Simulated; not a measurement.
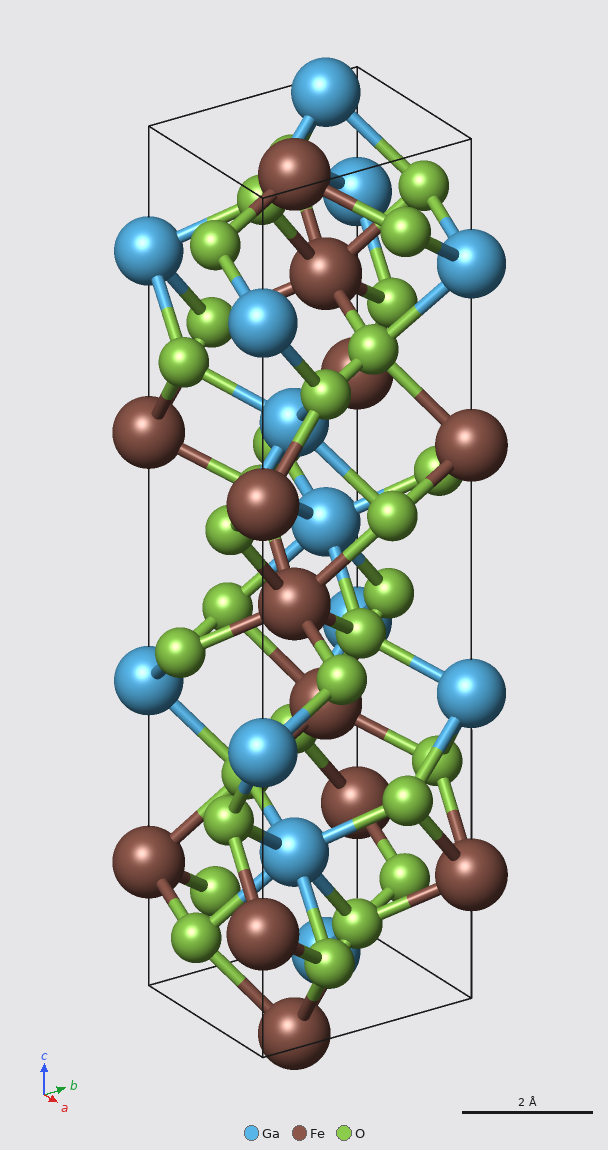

This ball-and-stick model is shown slightly off an axis. The conventional unit cell is outlined; an atom on or near a face, edge or corner is repeated at each equivalent position. Cell: a = 5.07 Å, b = 5.07 Å, c = 13.69 Å, α = 90.00°, β = 90.00°, γ = 120.00°.

The starting point was a structure type filled with these elements by a generator (whether the compound takes this form wasn't checked). Earlier steps of the study, as a rule a relaxation of our own, may have changed the cell and positions, so they can lie some per cent off the listed ones. A calculation with the program used it as input.

Q: Characterise what is shown.

A: The solid is GaFeO3. Space group: R3c (No. 161). Lattice: rhombohedral (trigonal R). The cell has 30 atoms, namely 6 Ga, 6 Fe, 18 O. Ga is linked to six O in a distorted octahedral arrangement at about 2.0 to 2.1 Å. Fe bonds to six O in a distorted octahedral arrangement at about 2.0 to 2.1 Å. The neighbours of O are two Ga and two Fe (about 2.0 to 2.1 Å to Ga, 2.0 to 2.1 Å to Fe). The bonds build a three-dimensional framework.

Level of theory and settings: DFT LDA, scalar-relativistic, plane waves, PAW, plane waves to 420 eV, k-points about 0.25 Å⁻¹ apart, Gaussian smearing of 0.02 eV, collinear spins.

Q: Which atoms carry magnetic moments in this run, and how do they order?

A: The state reached is antiferromagnetic. Sizes: Fe 3.4 μB; net moment 0.0 μB in the run's cell of 10 atoms.

Q: How large a gap does the method give, if there is one?

A: A semiconductor at this level, with a gap of 0.55 eV, indirect.

Q: What does a Bader analysis give?

A: Ga +1.84 e; Fe +1.61 e; O -1.15 e.

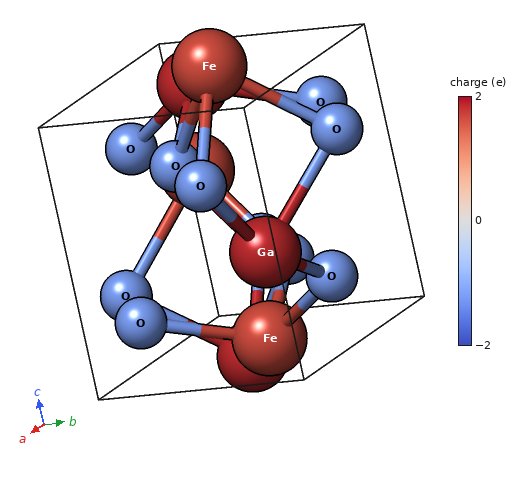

The atoms coloured by those charges. The run's cell of 10 atoms is drawn in a reduced setting, so axes and origin can differ from the first picture.

Q: Do the forces and the stress vanish for this geometry?

A: No. The largest force is 0.10 eV/Å, on O. The pressure is -14.9 GPa, so the cell would contract.

Timing: the LDA single point behind this (10 atoms in its input) took 3.4 min (wall time) on 4 threads of Intel Xeon at 2.5 GHz (Skylake/Cascade Lake), with a peak memory of 1.2 GiB. The command was `dft run input.yaml --threads 4 --pin off --max-ram 8192MiB --backend cpu --events-out ev --progress --plain --runs-dir out`. The host was shared, so the time is rough. The program was a development build.
